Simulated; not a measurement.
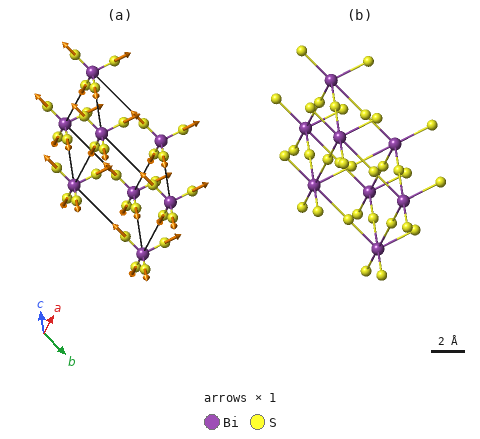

The structure of crystalline BiS₄ (a generated structure, set up in I-43m) (coarse preliminary run) before (left) and after (right) a relaxation, at one scale. The orange arrows give the displacements (the part carried along by the change of the cell is left out), at their true length.

A ball-and-stick model of the cell of the calculation, seen from a free direction.

These are results of an electronic-structure code, DFT PBE, scalar-relativistic, plane waves, PAW, not measurements.

Input
```yaml
crystal:
  lattice:
    - [-3.47130175, 3.47130175, 3.47130175]
    - [3.47130175, -3.47130175, 3.47130175]
    - [3.47130175, 3.47130175, -3.47130175]
  atoms:
    - { symbol: Bi, position: [0.0, 0.0, 0.0] }
    - { symbol: S, position: [0.0, 0.0, 0.74631286] }
    - { symbol: S, position: [0.74631286, 0.0, 0.0] }
    - { symbol: S, position: [0.0, 0.74631286, 0.0] }
    - { symbol: S, position: [0.25368714, 0.25368714, 0.25368714] }
basis:
  ecutwfc: 420
kpoints:
  mp_grid: { grid: [4, 4, 4] }
hamiltonian:
  xc: pbe
scf:
  occupations: { method: gaussian, width: 0.1 }
  lower_state_search: "off"
output:
  forces: true
  stress: true
  eigenvalues: true
relax:
  adjacent_minimum: "off"
  f_tol: 0.04
  max_steps: 70
  cell: { stress_tol: 0.4 }
```

Launched with:
```bash
dft run input.yaml --threads 1 --pin off --max-ram 2560MiB --backend cpu --events-out ev --progress --plain --runs-dir out
```

Question: Describe what moved and what it gained.

Answer: The energy falls by 95.764 eV per cell of the calculation in 11 accepted moves (13 points after the start). Largest force component: 56 eV/Å at the start, 0.0083 eV/Å at the end. The pressure goes from 186.52 to −0.03 GPa. The line search rejected the trial step at point 10 of the run, counted from 0. The SCF was repeated once at an unchanged geometry on a basis and grid sized afresh for the cell, which shifted the energy by 2.2 meV per cell of the calculation at most. The largest moves relative to the cell, 1.16 Å, are those of S2, S3, S4 and S5. S5 goes along [1 1 1]. Bi stays in place. Cell: a = b = c 6.012 → 5.581 Å (−7.2 %). Volume −20.0 %. Some distances before and after: S2–S3 2.491 → 4.206 Å, Bi1–S2 4.487 → 3.005 Å, Bi1–S2 (another image) 1.525 → 2.576 Å. New near contacts form: Bi1–S2 (4.49 → 3.01 Å), Bi1–S3 (4.49 → 3.01 Å), Bi1–S4 (4.49 → 3.01 Å), Bi1–S5 (4.49 → 3.01 Å). The space group stays I-43m (No. 217). The run took 53 s on 1 thread of Arm Neoverse V1, on a shared host, peak memory 0.37 GiB.
